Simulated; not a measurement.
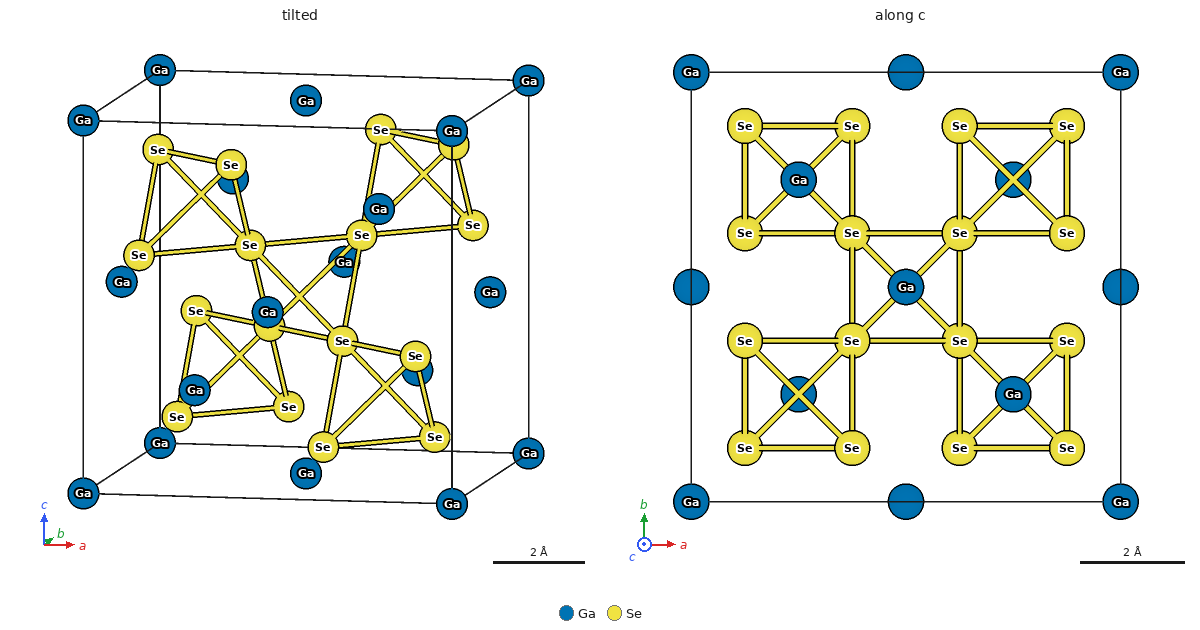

The image is a ball-and-stick drawing of a crystal, viewed slightly off an axis and along the c axis. Atoms at the boundary of the conventional unit cell (the box) are drawn once for each face, edge or corner they touch. Cell: a = 8.31 Å, b = 8.31 Å, c = 8.31 Å, α = 90.00°, β = 90.00°, γ = 90.00°.

Its origin is a structure type filled with these elements by a generator (whether the compound takes this form wasn't checked). Earlier steps of the study, as a rule a relaxation of our own, may have changed the cell and positions, so they can lie some per cent off the listed ones. It was the input of a calculation with the program.

Notes on the structure:

The formula is GaSe2. The structure has Fd-3m (No. 227) symmetry and a face-centred cubic lattice. The prototype is cubic Laves phase (C15, MgCu₂ type). It has 24 atoms to the cell (8 Ga, 16 Se). Se bonds to six Se at about 2.9 Å. The bonds build a three-dimensional framework; Ga atoms get no bond from the drawing's distance rule.

All computed values are from DFT PBE, scalar-relativistic, plane waves, PAW. Settings: 420 eV cutoff, k-points about 0.16 Å⁻¹ apart, Gaussian smearing of 0.1 eV, no spin polarisation.

Is the electronic structure metallic or gapped?

No gap: in this calculation bands cross the Fermi level.

What does a Bader analysis give?

Ga +0.54 e; Se -0.27 e.

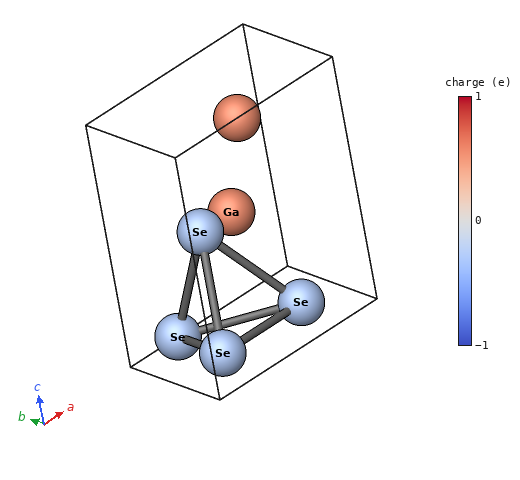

The atoms coloured by those charges. The run's cell of 6 atoms is drawn, so axes and origin can differ from the first picture.

Are forces and stress small enough to call this relaxed?

Yes. All forces vanish to within 0.01 eV/Å. The pressure is 0.0 GPa, close to zero.

Cost: the PBE single point behind this (6 atoms in its input) needed 2.9 min on one thread of Intel Xeon at 2.5 GHz (Skylake/Cascade Lake), with a peak memory of 0.69 GiB. Command: `dft run input.yaml --threads 1 --pin off --max-ram 2560MiB --backend cpu --events-out ev --progress --plain --runs-dir out`. The host was shared with other jobs. The program was a development build.
